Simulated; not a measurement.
System: GdSe.

Input

```
crystal:
  lattice:
    - [0.0, 2.8855003553, 2.8855003553]
    - [2.8855003553, 0.0, 2.8855003553]
    - [2.8855003553, 2.8855003553, 0.0]
  atoms:
    - { symbol: Gd, position: [0.5, 0.5, 0.5], spin: 7.74 }
    - { symbol: Se, position: [0.0, 0.0, 0.0] }
basis:
  ecutwfc: 420
kpoints:
  mp_grid: { grid: [12, 12, 12] }
hamiltonian:
  xc: pbe
  hubbard: { sites: [{ species: Gd, l: f, u_eff: 6.0 }] }
scf:
  occupations: { method: gaussian, width: 0.1 }
  lower_state_search: "off"
output:
  forces: true
  stress: true
  eigenvalues: true
  populations: true
  write_density: true
  write_potential: true
  elf: true
  volumetric_format: npy
magnetization:
  spin_polarized: true
relax:
  adjacent_minimum: "off"
  f_tol: 0.005
  max_steps: 80
  cell: { stress_tol: 0.05 }
checkpoint:
  read: start.run
  write: ck
  compress: false
  write_wavefunctions: false
  write_every: 100000
```

Launched as:

```sh
dft run input.yaml --threads 4 --pin off --max-ram 10240MiB --backend cpu --events-out ev --progress --plain --runs-dir out
```

Below, planes, directions and counts refer to the conventional cell (a = 5.84 Å, b = 5.84 Å, c = 5.84 Å, α = 90.00°, β = 90.00°, γ = 90.00°).

The fields are those of the relaxed geometry.

Space group Fm-3m; a generated structure, not necessarily the stable one; built by placing these elements on a known structure type; Hubbard U of 6 eV on Gd f only; spin-polarised.

The calculation used DFT PBE+U, scalar-relativistic, plane waves, PAW.

**Predict the valence pseudo-density, electron localisation function and spin density between the atoms.**

Gd–Se (2.92 Å): ρ is about 0.24 e/Å³ halfway; the ELF is about 0.20 at the midpoint: no localised pair shows between them.
The spin density sits on Gd: +7.1 μB (×4) in one cell of 8 atoms: parallel moments, as they must be, since the calculation's own cell holds one magnetic site. The cell of the calculation (2 atoms) carries 7.2 μB of net spin moment.

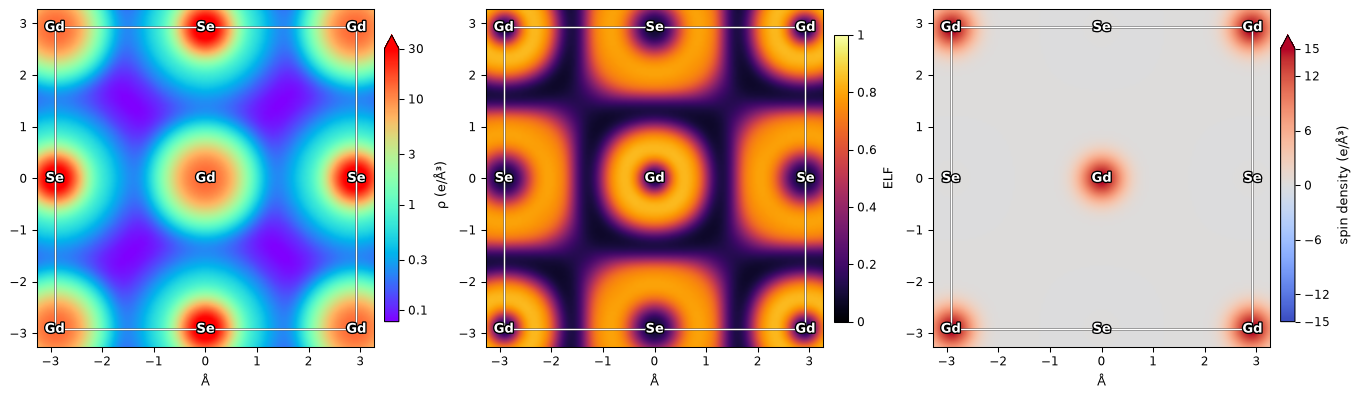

Computed valence pseudo-density, electron localisation function and spin density on the (100) plane of the conventional cell, in this order. 

Core electrons are frozen (PAW), and the valence fields are smoothed inside the atomic spheres.

Cost: the PBE+U cell relaxation behind this (2 atoms in its input) took 31 s of wall time on 4 threads of Arm Neoverse N1, with a peak memory of 0.56 GiB. The host was shared with other jobs. The program was a development build.
